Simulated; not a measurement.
System: VN.

The calculation's input:

```
crystal:
  lattice:
    - [0.0, 2.0501472336, 2.0501472336]
    - [2.0501472336, 0.0, 2.0501472336]
    - [2.0501472336, 2.0501472336, 0.0]
  atoms:
    - { symbol: V, position: [0.0, 0.0, 0.0], spin: 2.0 }
    - { symbol: "N", position: [0.5, 0.5, 0.5] }
magnetization:
  spin_polarized: true
kpoints:
  mp_grid: { grid: [19, 19, 19] }
scf:
  occupations: { method: fermi_dirac, width: 0.05 }
hamiltonian:
  xc: pbe
  pseudopotentials: { kind: paw, frozen_core: stored }
output:
  forces: true
  stress: true
  populations: true
  efg: { quadrupole_moments_barn: { V: -0.052, "N": 0.02044 } }
  write_density: true
  write_potential: true
  elf: true
  volumetric_format: npy
relax:
  f_tol: 0.02
  max_steps: 60
```

Command:

```sh
dft run input.yaml --threads 1 --pin off --max-ram 3072MiB --backend cpu --events-out ev --progress --plain --runs-dir out
```

Below, planes, directions and counts refer to the conventional cell (a = 4.10 Å, b = 4.10 Å, c = 4.10 Å, α = 90.00°, β = 90.00°, γ = 90.00°).

The fields are those of the relaxed geometry.

Space group Fm-3m; computed pressure about 4 GPa in this cell; the program warned that a starting moment wasn't kept; spin-polarised, but the moments vanished.

The calculation used DFT, PBE, plane-wave PAW, default files, scalar-relativistic, frozen cores.

Q: Predict the valence pseudo-density and electron localisation function between the atoms.

A: V–N (2.05 Å): ρ is about 0.58 e/Å³ halfway; the ELF peaks at about 0.80 in the valence shell of N, 0.6 Å from its nucleus, and is about 0.20 at the midpoint: no shared electron pair shows on this line.

Q: Does the calculation give a band gap?

A: It has no gap at the Fermi level in this calculation; for some compounds with open d or f shells that is a failure of the functional, or of the magnetic order tried, and not a property.

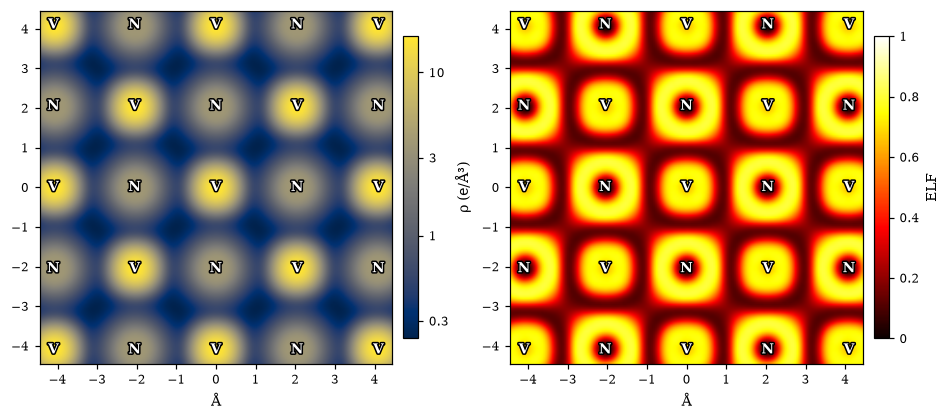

Computed valence pseudo-density and electron localisation function on the (001) plane of the conventional cell, in this order. 

Core electrons are frozen (PAW), and the valence fields are smoothed inside the atomic spheres.

Time and hardware: the run behind this (2 atoms in its input) took 34 s on one thread of Intel Xeon at 2.5 GHz (Skylake/Cascade Lake), with a peak memory of 0.47 GiB. The host was shared, so the time is rough. The program was a development build.
